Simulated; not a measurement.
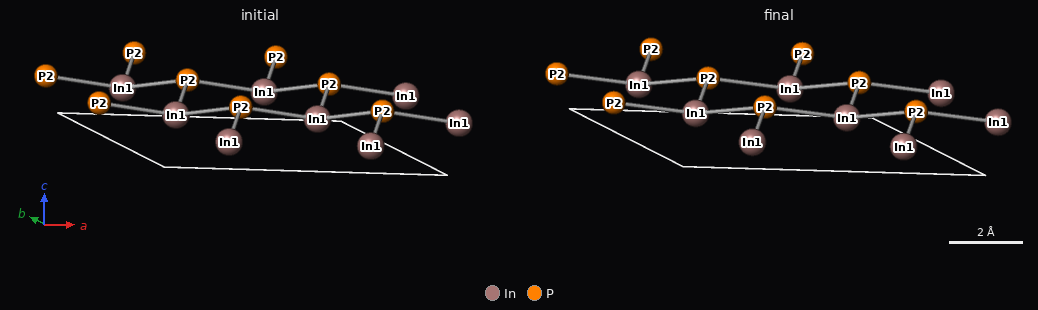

The structure of a slab of composition InP before (left) and after (right) a relaxation, at one scale.

The picture is a ball-and-stick view of the 2 × 2 repeat of the cell, outlined in the plane, without the vacuum, seen slightly off an axis.

The calculation used DFT PBE, scalar-relativistic, plane waves, PAW. Settings: plane-wave cutoff 420 eV; k-point mesh 12 × 12 × 1; occupations gaussian; smearing width 0.02 eV; no spin polarisation; cell and atoms relaxed; force threshold 0.005 eV/Å; at most 80 steps.

Question: Describe what moved and what it gained.

Answer: The energy falls by 0.354 eV per cell of the calculation in 4 accepted moves (5 points after the start). Largest force component: 0.59 eV/Å at the start, 0.0014 eV/Å at the end. At 1 point the geometry stayed and the basis and grid were re-selected for the new cell (energy shift of 2.3 meV per cell of the calculation at most each time). The largest moves relative to the cell and the layer's centre, 0.012 Å, are those of In1 and P2. In1 goes along the normal (+c). Largest moves by element: In 0.012 Å, P 0.012 Å. In the plane the drawn cell goes a 7.909 → 8.443 Å (+6.7 %), b 7.909 → 8.443 Å (+6.7 %). Among the contacts that change: In1–P2 2.341 → 2.486 Å. The program noted that it reset the height of the cell.

A run of the PBE cell relaxation behind this (2 atoms in its input) needed 7.5 s of wall time on 4 threads of AMD EPYC 9R45 (Zen 5), with a peak memory of 0.71 GiB. The command was `dft run input.yaml --threads 4 --pin off --max-ram 11264MiB --backend cpu --events-out ev --progress --plain --runs-dir out`. The host was shared, and the program was a development build.
